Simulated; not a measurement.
Cr₃B₄

```
Cr B
1.0
     2.86425    0.00000    0.00000
    -1.43213    2.48051    0.00000
     0.00000    0.00000    8.42269
Cr B
3 4
Direct
  0.00000 0.00000 0.17130
  0.00000 0.00000 0.82870
  0.00000 0.00000 0.50000
  0.33333 0.66667 0.33942
  0.66667 0.33333 0.66058
  0.66667 0.33333 0.99927
  0.33333 0.66667 0.00073
```

Space group P-3m1; a cell that goes back to a database of computed crystals (as listed there, or changed since), not necessarily the ambient phase; a generated structure, not necessarily the stable one; the program warned that a starting moment wasn't kept; spin-polarised, but the moments vanished.

The calculation used DFT PBE, scalar-relativistic, plane waves, PAW.

> What can the converged valence pseudo-density and electron localisation function tell about the bonding?

B–B (1.65 Å): ρ at the midpoint is about 0.93 e/Å³; the ELF peaks at about 0.85 between the atoms.
Cr–B (2.14 Å): the density is about 0.53 e/Å³ at the midpoint; the ELF peaks at about 0.70 in the valence shell of B, 0.7 Å from its nucleus, and is about 0.35 at the midpoint.
Cr–B (2.18 Å): ρ at the midpoint is about 0.49 e/Å³; the ELF peaks at about 0.70 in the valence shell of B, 0.8 Å from its nucleus, and is about 0.35 at the midpoint.

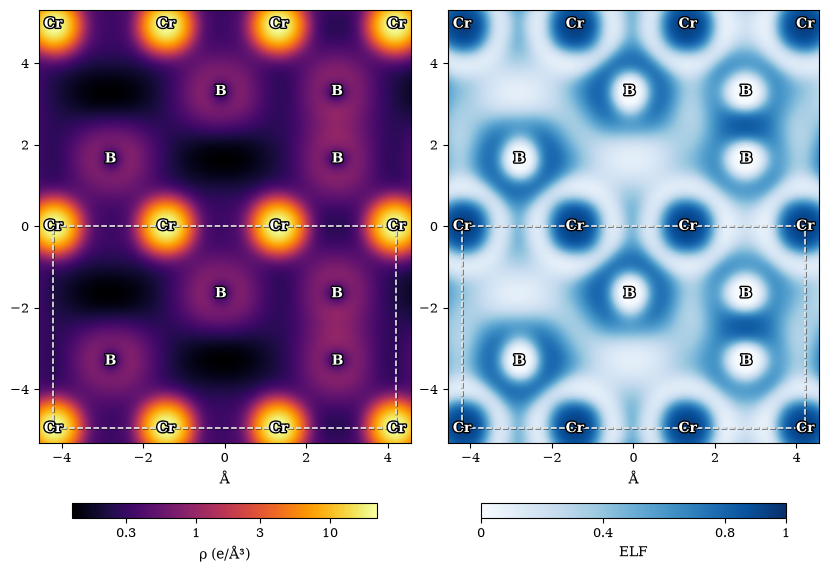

Computed valence pseudo-density and electron localisation function on the (110) plane of the conventional cell, in this order. 

The PBE cell relaxation behind this (7 atoms in its input) needed 2 min of wall time on one thread of Intel Xeon at 2.7 GHz, with a peak memory of 0.56 GiB. The command was `dft run input.yaml --threads 1 --pin off --max-ram 2560MiB --backend cpu --events-out ev --progress --plain --runs-dir out`. The host was shared, and the program was a development build.
